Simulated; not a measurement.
TaAs

Input file:

```
crystal:
  lattice:
    - [4.3763893285, 0.0, 0.0]
    - [-2.1881946643, 3.7900643354, 0.0]
    - [0.0, 0.0, 5.1242264199]
  atoms:
    - { symbol: Ta, position: [0.6666666667, 0.3333333333, 0.75] }
    - { symbol: Ta, position: [0.3333333333, 0.6666666667, 0.25] }
    - { symbol: As, position: [0.3333333333, 0.6666666667, 0.75] }
    - { symbol: As, position: [0.6666666667, 0.3333333333, 0.25] }
basis:
  ecutwfc: 420
kpoints:
  mp_grid: { grid: [12, 12, 10] }
hamiltonian:
  xc: pbe
  dispersion: d3bj
scf:
  occupations: { method: gaussian, width: 0.1 }
output:
  forces: true
  stress: true
  eigenvalues: true
  write_density: true
  write_potential: true
  elf: true
  volumetric_format: npy
relax:
  adjacent_minimum: "off"
  f_tol: 0.01
  max_steps: 80
  cell: { stress_tol: 0.05 }
```

Launched as:

```sh
dft run input.yaml --threads 1 --pin off --max-ram 2048MiB --backend cpu --events-out ev --progress --plain --runs-dir out
```

Below, planes, directions and counts refer to the conventional cell (a = 4.38 Å, b = 4.38 Å, c = 5.13 Å, α = 90.00°, β = 90.00°, γ = 120.00°).

The fields are those of the run's last geometry, not of the input's.

Space group P6₃/mmc; a structure generated by program, which may or may not match a known phase.

Theory: DFT PBE+D3(BJ), scalar-relativistic, plane waves, PAW.

The density is the valence pseudo-density of a PAW calculation; it isn't the true density close to the nuclei.

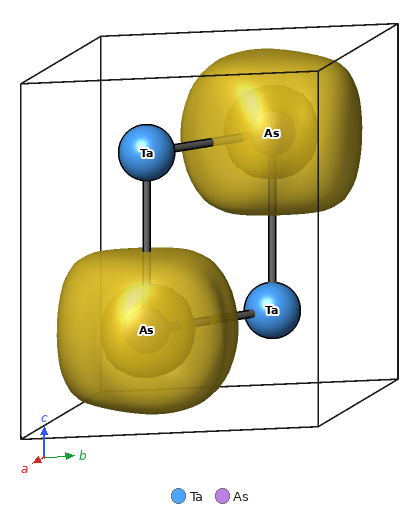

Figure 1. Isosurface of the electron localisation function at 0.55 (yellow), seen slightly off an axis. Core shells and regions of very low density are left out. Sticks mark near contacts.

### What do the ELF domains correspond to?

The ELF exceeds this value in two regions wrapped around As (the valence shell of each), counted in one cell of 4 atoms. Regions shared between cells count once. Along the contacts the grid gives the following. Ta–As (2.53 Å): the ELF peaks at about 0.70 between the atoms.

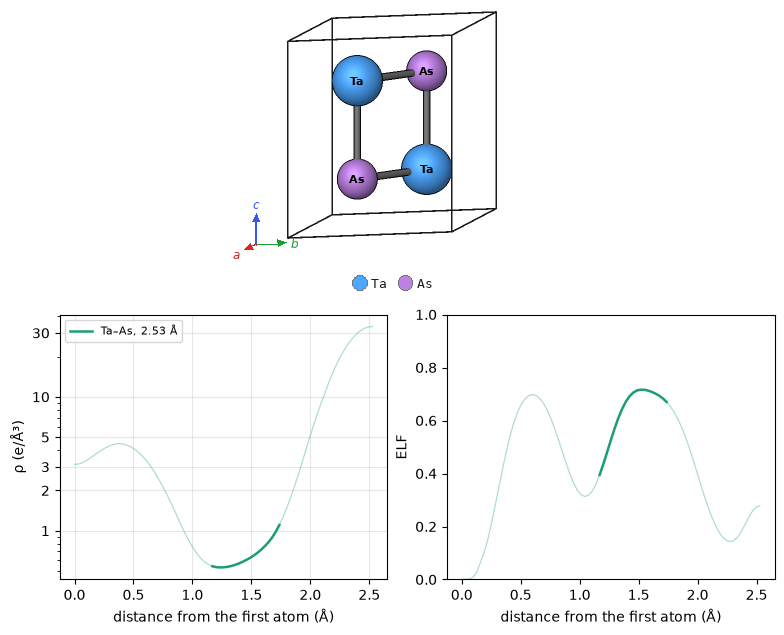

Figure 2. Valence pseudo-density and electron localisation function along straight lines between neighbouring atoms. Thin, pale parts lie inside the atomic spheres. The structure is drawn too.

### What can be read from the curves?

Ta–As (2.53 Å): the density is about 0.53 e/Å³ at the midpoint; the ELF peaks at about 0.70 between the atoms.

### Does the calculation make it a metal, or give it a gap?

It has no gap at the Fermi level at this level of theory.

Cost: the PBE+D3(BJ) cell relaxation behind this (4 atoms in its input) took 67 s of wall time on one thread of Intel Xeon Platinum 8259CL (Skylake/Cascade Lake), with a peak memory of 0.61 GiB. The host was shared, so the time is rough. The program was a development build.
